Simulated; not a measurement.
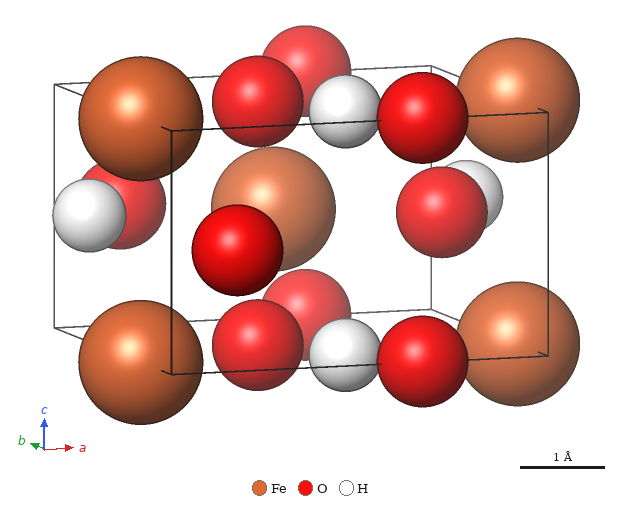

Drawn in the spheres-only manner and seen slightly off an axis. Lines trace the edges of the simulation cell.

```yaml
crystal:
  lattice:
    - [4.76289, 0.00000, 0.00000]
    - [0.00000, 4.21038, 0.00000]
    - [0.00000, 0.00000, 2.93395]
  atoms:
    - { symbol: Fe, position: [0.00000, 0.26170, 0.00000] }
    - { symbol: Fe, position: [0.50000, 0.73830, 0.50000] }
    - { symbol: O, position: [0.37880, 0.48140, 0.00000] }
    - { symbol: O, position: [0.87880, 0.51860, 0.50000] }
    - { symbol: O, position: [0.67080, 0.01420, 0.00000] }
    - { symbol: O, position: [0.17080, 0.98580, 0.50000] }
    - { symbol: H, position: [0.52750, 0.21100, 0.00000] }
    - { symbol: H, position: [0.02750, 0.78900, 0.50000] }
```

Method used: DFT, PAW plane waves, r2SCAN+U. It ran with a basis cut at 500 eV, k-point mesh 4×4×6, Gaussian smearing of 0.053 eV, U_eff = 4.15 eV on Fe d, collinear spins. The state is antiferromagnetic. The pressure of the cell is 27 GPa.

Q: What charge does Bader's analysis assign to each element?

A: Fe +1.98 e; H +0.64 e; O -1.31 e.

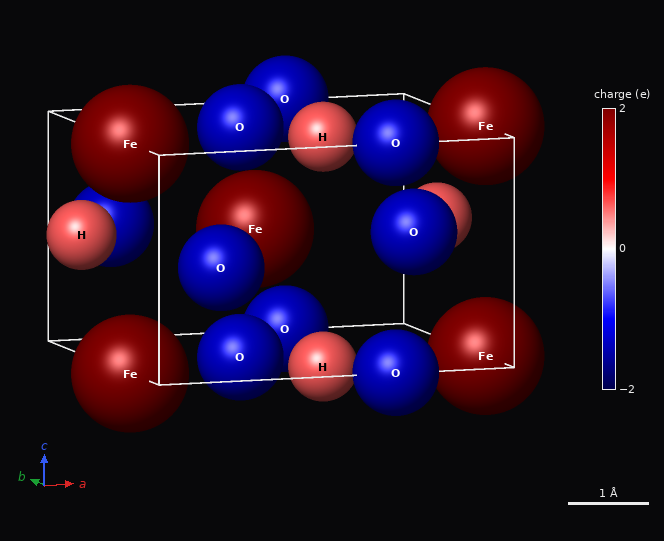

The atoms coloured by those charges.

What is drawn is a generated cell, made by putting these elements into a known structure type (the compound may or may not exist in this form); it hasn't been relaxed. An electronic-structure calculation with the program was run on it.

At this level of theory the cell isn't at rest (compressed, at 27 GPa), so its distances can differ from those at equilibrium, the more so the softer the solid, and its magnetic state may change on relaxation.

Run time: the run behind this (8 atoms in its input) took 1.7 min of wall time on one thread (processor not recorded). Launch command: `dft run input.yaml --threads 1 --pin off --max-ram 2560MiB --backend cpu --events-out ev --progress --plain --runs-dir out`. The program was a development build.
